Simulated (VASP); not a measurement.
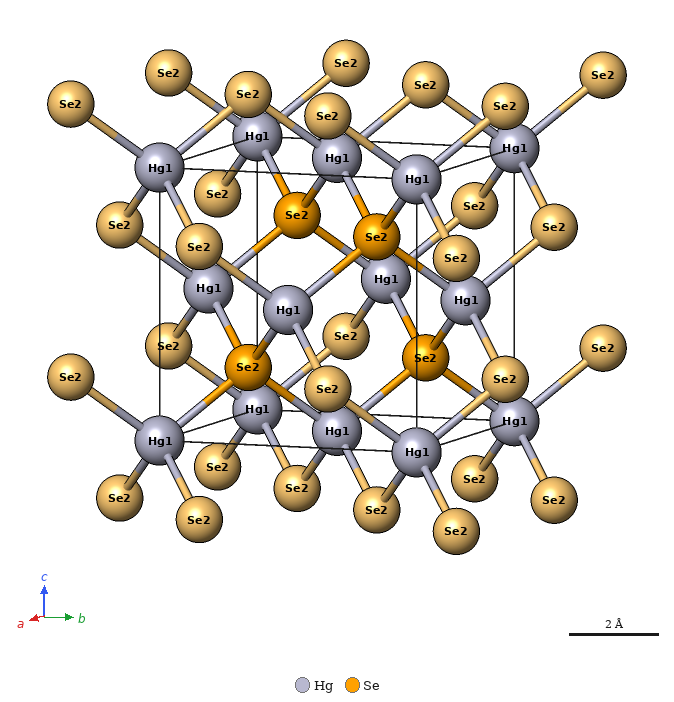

The structure (ball-and-stick view of the cell 4 times as large as that of the calculation, set on its symmetry axes, seen slightly off an axis; neighbours outside the cell are drawn fainter; atoms are numbered from 1 in the order of the input). An atom can appear more than once, as a periodic image.

HgSe: single-point calculation

- system: HgSe (2 atoms in the cell)
- method: DFT, PBE, plane waves, PAW (VASP 6.6.1)

The structure was built on a prototype by a generator. The geometry comes from this level: r2SCAN (a point of a series of strains).

**INCAR**
```
ENCUT = 520.000000
SIGMA = 0.020000
EDIFF = 1.00e-07
GGA = PE
PREC = Accurate
IBRION = -1
ISIF = 2
ISMEAR = -1
NBANDS = 16
NELM = 120
NSW = 0
LASPH = .TRUE.
LCHARG = .TRUE.
LELF = .TRUE.
LWAVE = .FALSE.
LREAL = .FALSE.
```

**KPOINTS**
```
KPOINTS created by Atomic Simulation Environment
0
Gamma
8 8 8
0 0 0
```

**KPOINTS_OPT**
```
special points
6
Reciprocal
0.0000000000 0.0000000000 0.0000000000 1
-0.5000000000 -0.5000000000 0.0000000000 1
-0.3750000000 -0.3750000000 0.2500000000 1
-0.3750000000 0.0000000000 0.3750000000 1
0.0000000000 0.0000000000 0.5000000000 1
-0.5000000000 -0.2500000000 0.2500000000 1
```

**POSCAR**
```
Hg Se
 1.0000000000000000
    -0.0000000000000000    3.0926650971584833    3.0926650971584833
     3.0926650971584833    0.0000000000000000    3.0926650971584833
     3.0926650971584833    3.0926650971584833    0.0000000000000000
 Hg  Se
   1   1
Cartesian
  0.0000000000000000  0.0000000000000000  0.0000000000000000
  1.5463325485792414  1.5463325485792414  1.5463325485792414
```

Run as:
```bash
mpirun -np 1 vasp_std
```

**OSZICAR**
```
N       E                     dE             d eps       ncg     rms          rms(c)
DAV:   1     0.109985026374E+03    0.10999E+03   -0.84023E+03   928   0.990E+02
DAV:   2    -0.269195134499E+00   -0.11025E+03   -0.10220E+03  1104   0.239E+02
DAV:   3    -0.436247351196E+01   -0.40933E+01   -0.40825E+01  1096   0.468E+01
DAV:   4    -0.437936282170E+01   -0.16889E-01   -0.16888E-01  1216   0.316E+00
DAV:   5    -0.437945501551E+01   -0.92194E-04   -0.92193E-04  1136   0.206E-01    0.710E+00
DAV:   6    -0.408415121504E+01    0.29530E+00   -0.49370E-01  1368   0.976E+00    0.566E+00
DAV:   7    -0.407433092964E+01    0.98203E-02   -0.11313E-01  1016   0.237E+00    0.258E+00
DAV:   8    -0.407358783992E+01    0.74309E-03   -0.13410E-02  1072   0.138E+00    0.187E-01
DAV:   9    -0.407345734875E+01    0.13049E-03   -0.14877E-03  1120   0.540E-01    0.623E-02
DAV:  10    -0.407346342895E+01   -0.60802E-05   -0.15192E-04  1184   0.153E-01    0.318E-02
DAV:  11    -0.407348024416E+01   -0.16815E-04   -0.57876E-05  1128   0.750E-02    0.236E-02
DAV:  12    -0.407347857354E+01    0.16706E-05   -0.87886E-06  1128   0.398E-02    0.695E-03
DAV:  13    -0.407347859413E+01   -0.20586E-07   -0.67866E-07  1112   0.508E-03
   1 F= -.40734786E+01 E0= -.40734020E+01  d E =-.153216E-03
       N       E                     dE             ncg
DAV:   1     0.118457101408E+04   -0.29453E+04      192
DAV:   2     0.546864732159E+03   -0.63771E+03      232
DAV:   3     0.524281015818E+03   -0.22584E+02      224
DAV:   4     0.524189457526E+03   -0.91558E-01      248
DAV:   5     0.524188943118E+03   -0.51441E-03      232
DAV:   6     0.524188937642E+03   -0.54764E-05      272
DAV:   7     0.524188937561E+03   -0.80295E-07      232
```

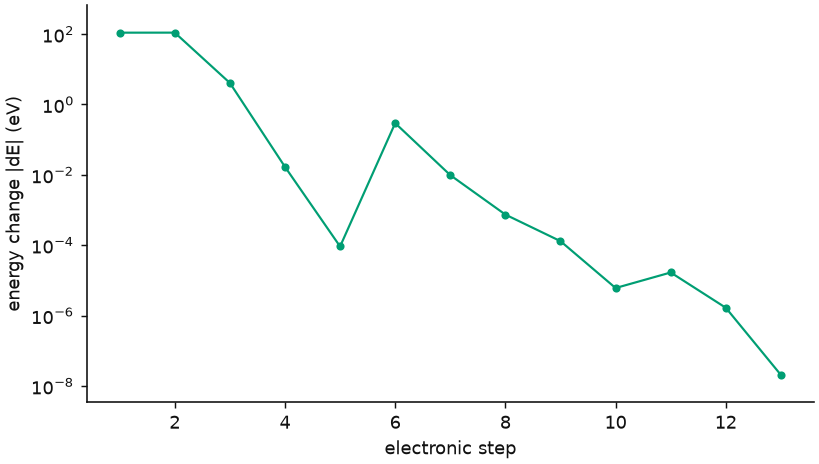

Convergence of the self-consistent field: energy change |dE| against the electronic step. It takes 13 electronic steps. The density is held fixed in the first few steps, and dE rises again when its update begins.

**Parts of OUTCAR**
```
k-points           NKPTS =     29   k-points in BZ     NKDIM =     29   number of bands    NBANDS=     16

   NELECT =      18.0000    total number of electrons

   dimension x,y,z NGX =    36 NGY =   36 NGZ =   36
   dimension x,y,z NGXF=    72 NGYF=   72 NGZF=   72

  energy-cutoff  :      520.00
  volume of cell :       59.16
      direct lattice vectors                 reciprocal lattice vectors
     0.000000000  3.092665097  3.092665097    -0.161672856  0.161672856  0.161672856
     3.092665097  0.000000000  3.092665097     0.161672856 -0.161672856  0.161672856
     3.092665097  3.092665097  0.000000000     0.161672856  0.161672856 -0.161672856

 k-points in reciprocal lattice and weights: KPOINTS created by Atomic Simulation Env
   0.00000000  0.00000000  0.00000000       0.002
   0.12500000  0.00000000  0.00000000       0.016
   0.25000000  0.00000000  0.00000000       0.016
   0.37500000  0.00000000  0.00000000       0.016
   0.50000000  0.00000000  0.00000000       0.008
   0.12500000  0.12500000  0.00000000       0.012
   0.25000000  0.12500000  0.00000000       0.047
   0.37500000  0.12500000  0.00000000       0.047
   0.50000000  0.12500000  0.00000000       0.047
  -0.37500000  0.12500000  0.00000000       0.047
  -0.25000000  0.12500000  0.00000000       0.047
  -0.12500000  0.12500000  0.00000000       0.023
   0.25000000  0.25000000  0.00000000       0.012
   0.37500000  0.25000000  0.00000000       0.047
   0.50000000  0.25000000  0.00000000       0.047
  -0.37500000  0.25000000  0.00000000       0.047
  -0.25000000  0.25000000  0.00000000       0.023
   0.37500000  0.37500000  0.00000000       0.012
   0.50000000  0.37500000  0.00000000       0.047
  -0.37500000  0.37500000  0.00000000       0.023
   0.50000000  0.50000000  0.00000000       0.006
   0.37500000  0.25000000  0.12500000       0.047
   0.50000000  0.25000000  0.12500000       0.094
  -0.37500000  0.25000000  0.12500000       0.047
   0.50000000  0.37500000  0.12500000       0.047
  -0.37500000  0.37500000  0.12500000       0.094
  -0.25000000  0.37500000  0.12500000       0.047
  -0.37500000  0.50000000  0.12500000       0.023
  -0.25000000  0.50000000  0.25000000       0.012

 E-fermi :   1.2884

 k-point     1 :       0.0000    0.0000    0.0000
  band No.  band energies     occupation
      1     -11.8436      2.00000
      2      -5.6046      2.00000
      3      -5.6046      2.00000
      4      -5.6046      2.00000
      5      -4.9446      2.00000
      6      -4.9446      2.00000
      7       0.2738      2.00000
      8       1.2744      1.33751
      9       1.2744      1.33751
     10       1.2744      1.33751
     11       6.8261      0.00000
     12       6.8261      0.00000
     13       6.8261      0.00000
     14       9.6870      0.00000
     15      12.4945      0.00000
     16      12.4945      0.00000

 k-point     2 :       0.1250    0.0000    0.0000
  band No.  band energies     occupation
      1     -11.7845      2.00000
      2      -5.5772      2.00000
      3      -5.5772      2.00000
      4      -5.5740      2.00000
      5      -4.9464      2.00000
      6      -4.9464      2.00000
      7      -0.5668      2.00000
      8       1.1311      1.99923
      9       1.1311      1.99923
     10       1.8568      0.00000
     11       6.4827      0.00000
     12       7.0283      0.00000
     13       7.0283      0.00000
     14      10.6570      0.00000
     15      11.6911      0.00000
     16      11.6911      0.00000

 k-point     3 :       0.2500    0.0000    0.0000
  band No.  band energies     occupation
      1     -11.6378      2.00000
      2      -5.5163      2.00000
      3      -5.5163      2.00000
      4      -5.4327      2.00000
      5      -4.9415      2.00000
      6      -4.9415      2.00000
      7      -1.8714      2.00000
      8       0.8101      2.00000
      9       0.8101      2.00000
     10       2.3187      0.00000
     11       6.6404      0.00000
     12       7.3910      0.00000
     13       7.3910      0.00000
     14      10.8440      0.00000
     15      11.4016      0.00000
     16      11.4016      0.00000

 k-point     4 :       0.3750    0.0000    0.0000
  band No.  band energies     occupation
      1     -11.4854      2.00000
      2      -5.4667      2.00000
      3      -5.4667      2.00000
      4      -5.0800      2.00000
      5      -4.9188      2.00000
      6      -4.9188      2.00000
      7      -3.1328      2.00000
      8       0.5127      2.00000
      9       0.5127      2.00000
     10       2.3945      0.00000
     11       7.5427      0.00000
     12       7.5427      0.00000
     13       7.5710      0.00000
     14      10.4865      0.00000
     15      12.0891      0.00000
     16      12.0891      0.00000

 k-point     5 :       0.5000    0.0000    0.0000
  band No.  band energies     occupation
      1     -11.4205      2.00000
      2      -5.4504      2.00000
      3      -5.4504      2.00000
      4      -4.9030      2.00000
      5      -4.9030      2.00000
      6      -4.6589      2.00000
      7      -3.8960      2.00000
      8       0.3941      2.00000
      9       0.3941      2.00000
     10       2.3805      0.00000
     11       7.5488      0.00000
     12       7.5488      0.00000
     13       8.1711      0.00000
     14      10.5004      0.00000
     15      13.0003      0.00000
     16      13.0003      0.00000

 [... the levels of 23 k-points are left out ...]

 k-point    29 :      -0.2500    0.5000    0.2500
  band No.  band energies     occupation
      1     -11.2794      2.00000
      2      -5.3324      2.00000
      3      -5.2525      2.00000
      4      -5.0000      2.00000
      5      -4.9932      2.00000
      6      -4.4105      2.00000
      7      -3.7381      2.00000
      8      -1.2025      2.00000
      9      -0.9553      2.00000
     10       4.7434      0.00000
     11       6.4469      0.00000
     12       7.3272      0.00000
     13       8.7930      0.00000
     14      11.1952      0.00000
     15      13.5968      0.00000
     16      13.7050      0.00000

  Total        0.7055092      0.7055092      0.7055092      0.0000000     -0.0000000      0.0000000
  in kB       19.1066519     19.1066519     19.1066519      0.0000000     -0.0000000      0.0000000
  external PRESSURE =      19.1066519 kB  Pullay stress =       0.0000000 kB

 POSITION                                       TOTAL-FORCE (eV/Angst)
 -----------------------------------------------------------------------------------
      0.00000      0.00000      0.00000         0.000000      0.000000      0.000000
      1.54633      1.54633      1.54633        -0.000000     -0.000000     -0.000000
 -----------------------------------------------------------------------------------
    total drift:                                0.000000      0.000000      0.000000

  FREE ENERGIE OF THE ION-ELECTRON SYSTEM (eV)
  ---------------------------------------------------
  free  energy   TOTEN  =        -4.0734785941 eV

  energy  without entropy=       -4.0733253778  energy(sigma->0) =       -4.07340199
```

**Key numbers**

| quantity | value |
| --- | --- |
| outcome | converged |
| space group (tolerance 0.01 Å) | F-43m (216) |
| electrons treated | 18 |
| free energy | −4.0735 eV |
| Fermi energy | 1.288 eV |
| band gap | none (metallic) |
| pressure | 1.91 GPa |
| largest force (length of the vector) | under 0.001 eV/Å |
| hardware | 1 CPU thread, shared host |
| wall time | 24 s |
| peak memory | 0.21 GiB |

Spin–orbit coupling is left out, which matters for Hg.

Hardware used: one MPI rank of Intel Xeon Platinum 8488C. The machine was shared with other jobs.
